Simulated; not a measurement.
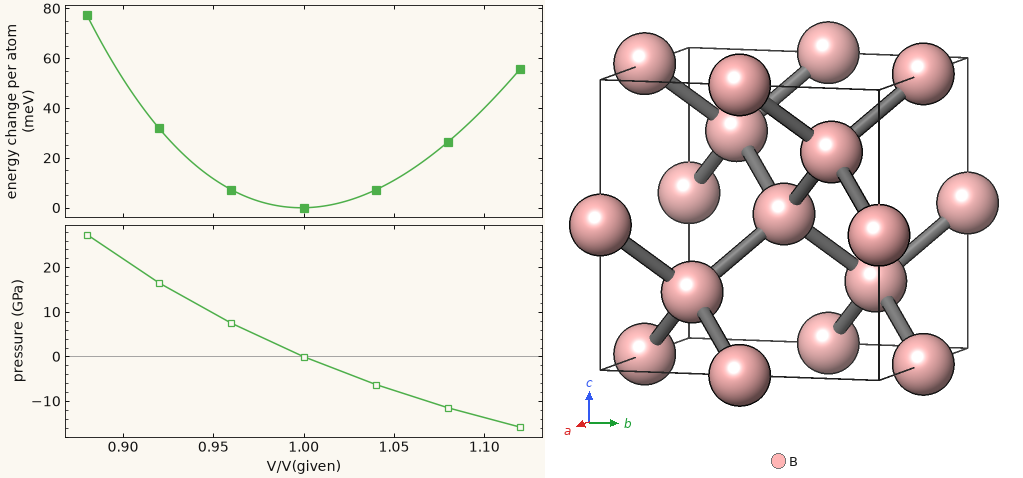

Caption: Energy change per atom and pressure against V/V(given) for B, space group Fd-3m (No. 227). The conventional cell is drawn beside the plot.

V(given) is 8.44 Å³/atom.

A third-order Birch–Murnaghan fit gives V0 = 8.43 Å³/atom, B0 = 172 GPa and B′ = 3.6. The energy change per atom is 77.31 meV at V/V(given) 0.88 and 55.78 meV at 1.12; the lowest computed point is at V/V(given) 1.00 (0.00 meV). The pressure falls from 27.36 GPa at V/V(given) 0.88 to −15.88 GPa at 1.12, and changes sign near 1.00.

Calculation: plane-wave DFT, scalar-relativistic PAW made under PBE with cores redone for the functional, no dispersion; the given relaxed cell is scaled uniformly, energy at zero smearing counts from the unscaled cell, pressure at the given Fermi-Dirac smearing is positive in compression. Level: revPBE, no spin polarisation.

```csv
setting,value
wave cutoff,420 eV
smearing width,0.1 eV
k mesh,15×15×15
```

Cell as given: a = 2.879 Å, b = 2.879 Å, c = 2.879 Å, α = 60.00°, β = 60.00°, γ = 60.00°; 2 atoms.

Time and hardware: 7 timed runs behind this (revPBE equation of state; inputs of 2 atoms) took 0.6 to 0.93 s of wall time each (median 0.62 s), on 2 threads of Arm Neoverse V1. The hosts were shared, so the times are rough. The program was a development build.
